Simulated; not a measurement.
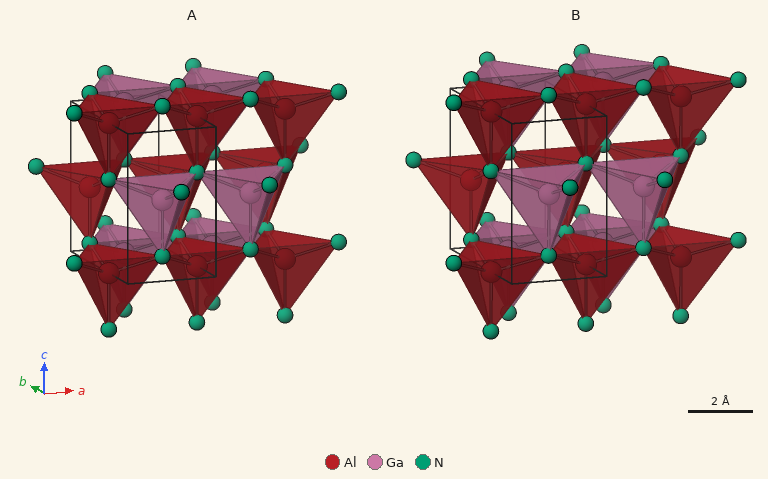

Two geometries of solid AlGaN2 (a generated structure, set up in Pmc2_1), drawn at one scale. One is the start of a relaxation, the other its converged end. The picture is a polyhedral view of the cell of the calculation, repeated 2 × 1 × 1 with one cell outlined, seen slightly off an axis.

Method: DFT, PBE, plane waves, PAW. Settings: plane-wave cutoff 420 eV; k-point mesh 8 × 4 × 6; occupations fermi dirac; smearing width 0.02 eV; no spin polarisation; cell and atoms relaxed; force threshold 0.005 eV/Å.

Question: Which of the two is the end point?

Answer: Structure B is the relaxed one. After 7 accepted moves (9 points after the start) the energy has fallen by 360 meV per atom. The largest force component goes from 1.5 to 0.003 eV/Å. Pressure: 61.04 GPa at the start and 0.01 GPa at the end. The SCF was repeated twice at an unchanged geometry on a basis and grid sized afresh for the cell, which shifted the energy by 17.6 meV per atom at most. The largest moves relative to the cell, 0.061 Å, are those of N atoms. By element the largest moves are N 0.061 Å, Ga 0.012 Å, Al 0.011 Å. The drawn cell changes as follows: a 2.948 → 3.174 Å (+7.7 %), b 5.106 → 5.487 Å (+7.5 %), c 4.814 → 5.142 Å (+6.8 %); the volume changes by +23.6 %. Among the contacts that change: Ga–N 1.805 → 1.982 Å, Al–N 1.805 → 1.907 Å. Among the angles between lasting bonds that change: N–Al–N 109.5° → 112.6°, Al–N–Al 109.5° → 112.6°, Ga–N–Ga 109.5° → 106.6°. The space group stays Pmc2_1 (No. 26).

Run time: the PBE relaxation behind this (8 atoms in its input) took 41 s of wall time on 4 threads of Arm Neoverse V1, with a peak memory of 0.47 GiB. The command was `dft run input.yaml --threads 4 --pin off --max-ram 6451MiB --backend cpu --events-out ev --progress --plain --runs-dir out`. The host was shared, so the time is rough. The program was a development build.
